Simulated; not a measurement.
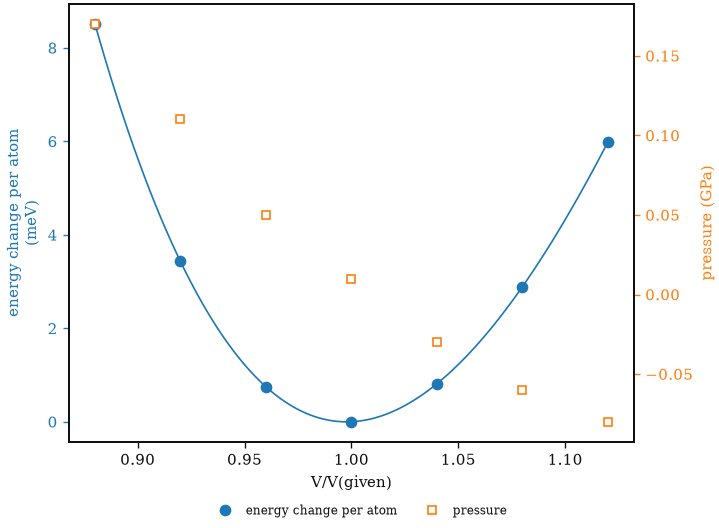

The figure shows the energy change per atom and pressure against V/V(given) for Cs, space group Pm-3m (No. 221).

Cell as given: a = 5.276 Å, b = 5.276 Å, c = 5.276 Å, α = 90.00°, β = 90.00°, γ = 90.00°; 1 atom.

Method: plane-wave DFT, scalar-relativistic PAW made under PBE with cores redone for the functional, no dispersion; the given relaxed cell is scaled uniformly, energy at zero smearing counts from the unscaled cell, pressure at the given Fermi-Dirac smearing is positive in compression. Level: BLYP, no spin polarisation.

- wave cutoff: 420 eV
- smearing width: 0.1 eV
- k mesh: 7×7×7

V(given) is 146.88 Å³/atom; the printed pressures vanish at a volume slightly off the minimum of the energy fit, as a finite basis (Pulay stress) and smearing make them.

Question: Give the fitted equation-of-state parameters.

Answer: A third-order Birch–Murnaghan fit gives V0 = 146.54 Å³/atom, B0 = 1.07 GPa and B′ = 4.3.

Question: What does the pressure do across the range?

Answer: It falls from 0.17 GPa at V/V(given) 0.88 to −0.08 GPa at 1.12, and changes sign near 1.01.

Time and hardware: 7 timed runs behind this (BLYP equation of state) took 0.95 to 1.3 s of wall time each (median 1.1 s), on 2 threads (processor not recorded). The program was a development build.
